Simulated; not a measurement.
**What a change does: band-structure calculation on AlAs**

System: AlAs (P6₃mc, 4 atoms in the cell).
Method of run A: DFT, PBE, plane waves, PAW, no spin polarisation.

The structure was built on a prototype by a generator. The geometry comes from this level: r2SCAN (a point of a series of strains). Text and figures count atoms from 1; the logs count them from 0 in places.

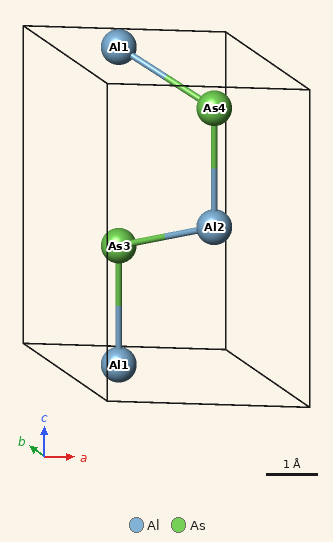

The input geometry (ball-and-stick view of the cell of the calculation, seen slightly off an axis; atoms are numbered from 1 in the order of the input).

### The input, run A
```yaml
crystal:
  lattice:
    - [4.0069800183, 0.0, 0.0]
    - [-2.0034900091, 3.4701464883, 0.0]
    - [0.0, 0.0, 6.5841380062]
  atoms:
    - { symbol: Al, position: [0.3333333333, 0.6666666667, 0.0002552175] }
    - { symbol: Al, position: [0.6666666667, 0.3333333333, 0.5002552175] }
    - { symbol: As, position: [0.3333333333, 0.6666666667, 0.3747447825] }
    - { symbol: As, position: [0.6666666667, 0.3333333333, 0.8747447825] }
kpoints:
  mp_grid: { grid: [12, 12, 4] }
  band_path:
    path:
      - [0.0, 0.0, 0.0]
      - [0.5, 0.0, 0.0]
      - [0.3333333333, 0.3333333333, 0.0]
      - [0.0, 0.0, 0.5]
      - [0.5, 0.0, 0.5]
      - [0.3333333333, 0.3333333333, 0.5]
      - [0.5, 0.0, 0.35]
    npoints: 1
hamiltonian:
  xc: pbe
scf:
  occupations: { method: fermi_dirac, width: 0.02 }
  n_extra_bands: 5
output:
  forces: true
  stress: true
  eigenvalues: true
```

Hardware: 2 threads of an x86-64 CPU, shared host.

### Output, shortened to warnings, some set-up lines, iterations and results (run A)
```
Basis set: ecut = 420 eV, 1787 PW (Γ), exchange–correlation on 54×54×90 points (8 copies of the dense FFT grid, shifted against one another)
Symmetry: 12 space group operations
k-points: 57 of 576 (time reversal used)
Initial density: superposition of atomic densities (neutral atoms: chi_scale 0, normalization atom), corrected by the library's trained network
[...]
SCF iter   1: F=—  HF=-10789.197215 eV  |F-HF|=—  |Δ(HF+E_count)|=         —  Δρ=1.39e-3  dr2=3.19e-3  ethr=1.77e-3  ⟨swp⟩=6.5  Hψ=6580  notcnv=0
SCF iter   2: F=—  HF=-10789.196255 eV  |F-HF|=—  |Δ(HF+E_count)|=   9.60e-4  Δρ=7.27e-4  dr2=8.71e-4  ethr=8.86e-6  ⟨swp⟩=2.0  Hψ=2033  notcnv=0  defer=33
SCF iter   3: F=—  HF=-10789.196255 eV  |F-HF|=—  |Δ(HF+E_count)|=   7.47e-8  Δρ=1.69e-4  dr2=3.23e-5  ethr=2.42e-6  ⟨swp⟩=2.1  Hψ=1968  notcnv=0  defer=33
SCF iter   4: F=—  HF=-10789.196173 eV  |F-HF|=—  |Δ(HF+E_count)|=   8.25e-5  Δρ=8.20e-5  dr2=1.15e-5  ethr=8.97e-8  ⟨swp⟩=2.0  Hψ=2280  notcnv=0  defer=33
SCF iter   5: F=—  HF=-10789.196175 eV  |F-HF|=—  |Δ(HF+E_count)|=   2.52e-6  Δρ=3.18e-5  dr2=1.63e-6  ethr=3.19e-8  ⟨swp⟩=3.0  Hψ=2280  notcnv=0  defer=33
SCF iter   6: F=-10789.196177 eV  HF=-10789.196176 eV  |F-HF|=9.72e-8  |Δ(HF+E_count)|=   1.16e-6  Δρ=6.00e-6  dr2=4.83e-8  ethr=2.78e-10  ⟨swp⟩=6.2  Hψ=6198  notcnv=0
SCF 1 converged in 6 iterations: F = -10789.196177 eV  dr2 = 4.83e-8
NSCF: frozen V_eff on 7 k-points
SCF converged after 6 iterations
Free energy (F): -10789.196177 eV
Harris-Foulkes:  -10789.196176 eV  (|F-HF|=9.72e-8)
Internal energy: -10789.196177 eV  (E = F + TS)
E sigma→0 (E₀):  -10789.196177 eV
Fermi energy:    7.237854 eV
--- Per-component energies (eV) ---
  E_band       = -535.902187
  E_kinetic    = 253.109288
  E_local      = -4245.227250  (includes V_loc(G=0)·N_el)
  E_nonlocal   = -1319.961091
  E_hartree    = 2268.820615
  E_xc         = -237.998272
  E_vxc        = -216.622504  (∫ρ·V_xc dr)
  E_paw        = -4606.119794  (= ΣΔE_a)
  E_vpaw       = 455.155241  (= ΣTr[D̂ρ^β])
  E_aug_tail   = 0.000012  (compensation charges beyond the density's cutoff)
  E_ewald      = -2901.819685
  E_smearing   = -0.000000  (= −TS)
  E_closure    = -0.000000  (closes the sum)
  Σ components = -10789.196177   (vs F -10789.196177, Δ=0.00e0)
--- Forces (eV/Å), atoms counted from 1 ---
  atom   1  Al     0.00000000     0.00000000    -0.00039804
  atom   2  Al    -0.00000000    -0.00000000    -0.00039804
  atom   3  As     0.00000000    -0.00000000     0.00039144
  atom   4  As    -0.00000000     0.00000000     0.00039144
  max |Σ_I F_I| component: 1.32e-5 eV/Å
--- Stress (GPa, compression-positive) ---
        1.835002       0.000000      -0.000000
        0.000000       1.835002       0.000000
       -0.000000       0.000000       1.891686
  P = ⅓ Tr σ = 1.8539 GPa (18.539 kbar)
```

The input of run B differs as follows (lines with − go, lines with + come):
```diff
-  xc: pbe
+  xc: r2scan
-  occupations: { method: fermi_dirac, width: 0.02 }
+  occupations: { method: fixed }
```

Predict how the results change.

The total energies belong to different methods, so their difference says nothing on which is more stable or more accurate. The gap on the mesh goes from 1.76 to 2.13 eV. The pressure goes from 1.85 to 0.00 GPa. The functional changes from PBE to r2SCAN. The number of SCF iterations is the same. The default cutoff goes from 420 to 500 eV with the change. The plane waves at Γ go from 1787 to 2311.

### Output, shortened to warnings, some set-up lines, iterations and results (run B)
```
Basis set: ecut = 500 eV, 2311 PW (Γ), exchange–correlation on 120×120×200 points (64 copies of the dense FFT grid, shifted against one another)
Symmetry: 12 space group operations
k-points: 57 of 576 (time reversal used)
Initial density: superposition of atomic densities (neutral atoms: chi_scale 0, normalization atom), corrected by the library's trained network
[...]
SCF iter   1: F=—  HF=-10812.422407 eV  |F-HF|=—  |Δ(HF+E_count)|=         —  Δρ=3.37e-3  dr2=2.04e-2  dr2_τ=1.77e-2  ethr=1.77e-3  ⟨swp⟩=5.0  Hψ=5296  notcnv=0  defer=161
SCF iter   2: F=—  HF=-10812.465374 eV  |F-HF|=—  |Δ(HF+E_count)|=   4.30e-2  Δρ=2.16e-3  dr2=6.59e-3  dr2_τ=4.58e-5  ethr=5.66e-5  ⟨swp⟩=2.8  Hψ=2986  notcnv=0  defer=169
SCF iter   3: F=—  HF=-10812.464269 eV  |F-HF|=—  |Δ(HF+E_count)|=   1.10e-3  Δρ=1.02e-3  dr2=1.33e-3  dr2_τ=1.46e-5  ethr=1.83e-5  ⟨swp⟩=2.9  Hψ=1950  notcnv=0  defer=169
SCF iter   4: F=—  HF=-10812.464119 eV  |F-HF|=—  |Δ(HF+E_count)|=   1.51e-4  Δρ=2.39e-4  dr2=3.90e-5  dr2_τ=9.85e-7  ethr=3.68e-6  ⟨swp⟩=2.0  Hψ=1816  notcnv=0  defer=169
SCF iter   5: F=—  HF=-10812.464132 eV  |F-HF|=—  |Δ(HF+E_count)|=   1.27e-5  Δρ=5.00e-5  dr2=3.04e-6  dr2_τ=1.75e-8  ethr=1.08e-7  ⟨swp⟩=2.0  Hψ=1628  notcnv=0  defer=88
SCF iter   6: F=-10812.464133 eV  HF=-10812.464133 eV  |F-HF|=3.61e-8  |Δ(HF+E_count)|=   8.85e-7  Δρ=6.11e-6  dr2=3.27e-8  dr2_τ=4.36e-10  ethr=2.78e-10  ⟨swp⟩=8.5  Hψ=7834  …
SCF 1 converged in 6 iterations: F = -10812.464133 eV  dr2 = 3.27e-8
NSCF: frozen V_eff on 7 k-points
SCF converged after 6 iterations
Free energy (F): -10812.464133 eV
Harris-Foulkes:  -10812.464133 eV  (|F-HF|=3.61e-8)
Internal energy: -10812.464133 eV  (E = F + TS)
E sigma→0 (E₀):  -10812.464133 eV
Fermi energy:    6.157140 eV
--- Per-component energies (eV) ---
  E_band       = -557.396701
  E_kinetic    = 253.724671
  E_local      = -4249.647182  (includes V_loc(G=0)·N_el)
  E_nonlocal   = -1320.452849
  E_hartree    = 2273.730342
  E_xc         = -222.482757
  E_vxc        = -231.411876  (∫ρ·V_xc dr)
  E_paw        = -4642.481627  (= ΣΔE_a)
  E_vpaw       = 431.833852  (= ΣTr[D̂ρ^β])
  E_aug_tail   = -0.000014  (compensation charges beyond the density's cutoff)
  E_vtau       = 11.094349  (kinetic-family band-sum trace: ∫τ·v_τ [+ j·A + Jᵃ·Aᵃ] dr)
  E_ewald      = -2901.819685
  E_core_change = -3.035032  (= ΣΔE_core)
  E_smearing   = -0.000000  (= −TS)
  E_closure    = -0.000000  (closes the sum)
  Σ components = -10812.464133   (vs F -10812.464133, Δ=0.00e0)
--- Forces (eV/Å), atoms counted from 1 ---
  atom   1  Al     0.00000000     0.00000000     0.00117973
  atom   2  Al    -0.00000000    -0.00000000     0.00117973
  atom   3  As     0.00000000    -0.00000000    -0.00123698
  atom   4  As    -0.00000000     0.00000000    -0.00123698
  max |Σ_I F_I| component: 1.15e-4 eV/Å
--- Stress (GPa, compression-positive) ---
       -0.045635       0.000000      -0.000000
        0.000000      -0.045635       0.000000
       -0.000000       0.000000       0.076727
  P = ⅓ Tr σ = -0.0048 GPa (-0.048 kbar)
```

### The two runs side by side

| quantity | run A | run B |
| --- | --- | --- |
| outcome | converged | converged |
| free energy per atom (eV) | −2697.2990 | −2703.1160 |
| gap on the mesh (eV) | 1.76 | 2.13 |
| pressure (GPa) | 1.85 | 0.00 |
| largest force (eV/Å) | 0.000 | 0.001 |
| SCF iterations | 6 | 6 |
| irreducible k-points | 57 | 57 |
| plane waves at Γ | 1787 | 2311 |
| wall time (shared host) | 6.7 s | 18 s |
